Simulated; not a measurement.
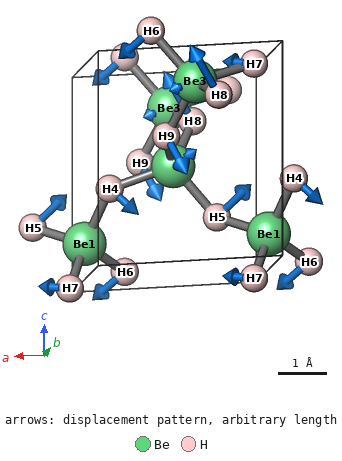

The lowest optical mode of a crystal of BeH₂ (a generated structure), space group P3₁21 (No. 152), at the zone centre. The blue arrows are the displacements of the atoms (eigenvector over the root of the mass), of arbitrary overall length and sign. The picture is a ball-and-stick view of the cell of the calculation, seen from a free direction.

Theory: DFT PBE, scalar-relativistic, plane waves, PAW. Set-up: plane-wave cutoff 420 eV; k-point mesh 6 × 6 × 6; occupations fixed; no spin polarisation.

Frequencies are those without the non-analytic (LO–TO) term.

Is this crystal at a minimum with respect to the drawn distortion?

Answer. Yes: this softest mode has a real frequency, and so have all others here. That speaks for this wave vector alone: the rest of the zone isn't judged here. This is the E mode (doubly degenerate; one member of the set is drawn) at 236 cm⁻¹, the lowest optical level, infrared- and Raman-active by symmetry. It mainly bends the Be–H bonds; the kinetic energy is shared as H 66 %, Be 34 %. Its infrared intensity is 0.064 (D/Å)²/amu for the set.

The PBE phonon run behind this took 3.8 min of wall time on one thread of Intel Xeon Platinum 8488C (Sapphire Rapids), with a peak memory of 0.77 GiB. The command was `dft run input.yaml --threads 1 --pin off --max-ram 2560MiB --backend cpu --events-out ev --progress --plain --runs-dir out`. The host was shared, and the program was a development build.
